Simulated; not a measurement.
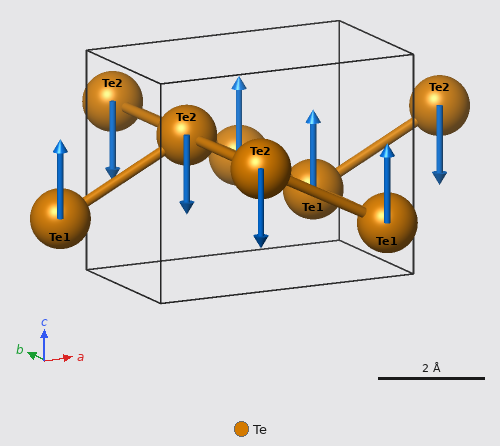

This is a relaxation of solid Te (a generated structure, set up in Pmma). The starting structure is drawn; blue arrows show the displacements (the part carried along by the change of the cell is left out), 10 times their true length.

A ball-and-stick model of the cell of the calculation, seen from a free direction.

Theory: DFT PBE, scalar-relativistic, plane waves, PAW. (plane-wave cutoff 420 eV; k-point mesh 10 × 18 × 14; occupations gaussian; smearing width 0.1 eV; no spin polarisation; cell and atoms relaxed; force threshold 0.01 eV/Å; at most 80 steps)

**Describe the change and its energy.**

The largest moves relative to the cell, 0.16 Å, are those of Te1 and Te2. Te1 goes along +c. The drawn cell changes as follows: a 5.394 → 5.388 Å (−0.1 %), b 3.119 → 3.167 Å (+1.5 %), c 4.295 → 4.734 Å (+10.2 %); the volume changes by +11.8 %. Some distances before and after: Te1–Te2 3.013 → 2.937 Å, Te1–Te1 3.119 → 3.167 Å. Among the angles between lasting bonds that change: Te2–Te1–Te2 127.0° → 133.1°. The space group stays Pmma (No. 51). Over 6 accepted moves (8 points after the start) the energy falls by 17.2 meV per atom. Largest force component: 0.15 eV/Å at the start, 0.00078 eV/Å at the end. The pressure goes from −0.25 to 0.01 GPa. The line search rejected the trial step at point 2 of the run, counted from 0. At 1 point the geometry stayed and the basis and grid were re-selected for the new cell (energy shift of 0.7 meV per atom at most each time). Cost: 11 min on 1 thread of Intel(R) Xeon(R) Processor @ 2.50GHz (Skylake/Cascade Lake) (shared host), peak memory 0.85 GiB.

Limits of the set-up: without a dispersion correction the spacing of layers or molecules that only dispersion holds together is unreliable.
